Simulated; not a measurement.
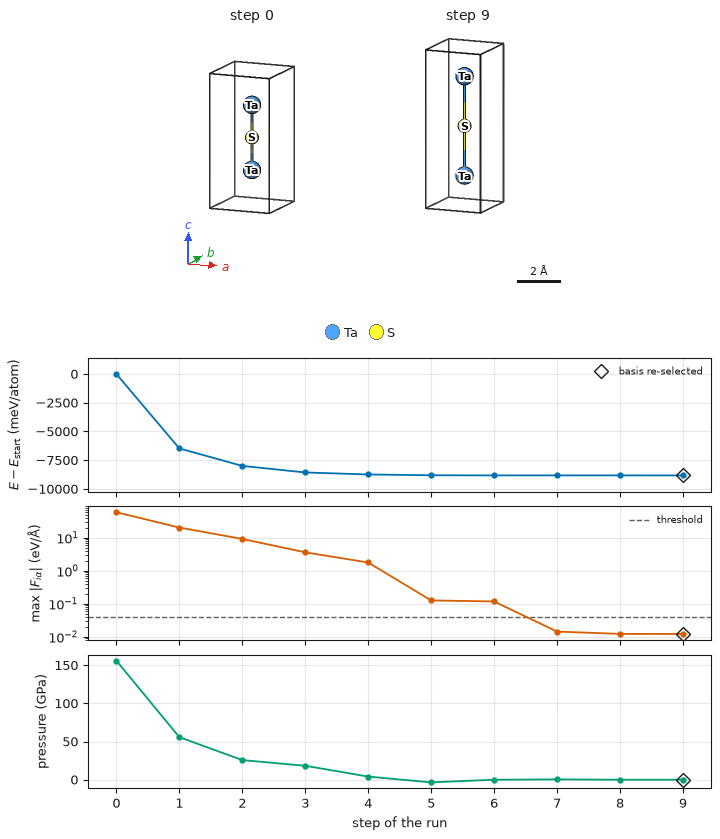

First and last geometry of a relaxation of solid Ta2S (a generated structure, set up in P4/mmm) (coarse preliminary run), with the history of the run. Style: ball-and-stick. Shown: the cell of the calculation, slightly off an axis.

These are results of DFT PBE, scalar-relativistic, plane waves, PAW, not measurements. Set-up: plane-wave cutoff 420 eV; k-point mesh 6 × 6 × 4; occupations gaussian; smearing width 0.1 eV; no spin polarisation; cell and atoms relaxed; force threshold 0.04 eV/Å; at most 70 steps.

> Read the history and describe the run.

It converged. The largest moves relative to the cell, 0.54 Å, are those of Ta atoms. S stays in place. Cell: a = b 3.037 → 2.791 Å (−8.1 %), c 6.451 → 7.583 Å (+17.5 %). Volume −0.8 %. Among the contacts that change: Ta–Ta 3.120 → 4.754 Å, S–Ta 1.560 → 2.377 Å, Ta–Ta 3.331 → 2.828 Å, Ta–Ta 3.037 → 2.791 Å. Near contacts open: Ta–Ta (3.12 → 4.75 Å). The space group stays P4/mmm (No. 123). After 8 accepted moves (9 points after the start) the energy has fallen by 8820 meV per atom. Largest force component: 60 eV/Å at the start, 0.012 eV/Å at the end. The pressure goes from 156.00 to −0.04 GPa. The SCF was repeated once at an unchanged geometry on a basis and grid sized afresh for the cell, which shifted the energy by 1.2 meV per atom at most.

Timing: the PBE cell relaxation behind this (3 atoms in its input) took 24 s of wall time on one thread of Arm Neoverse V2, with a peak memory of 0.34 GiB. The command was `dft run input.yaml --threads 1 --pin off --max-ram 2048MiB --backend cpu --events-out ev --progress --plain --runs-dir out`. The host was shared, and the program was a development build.
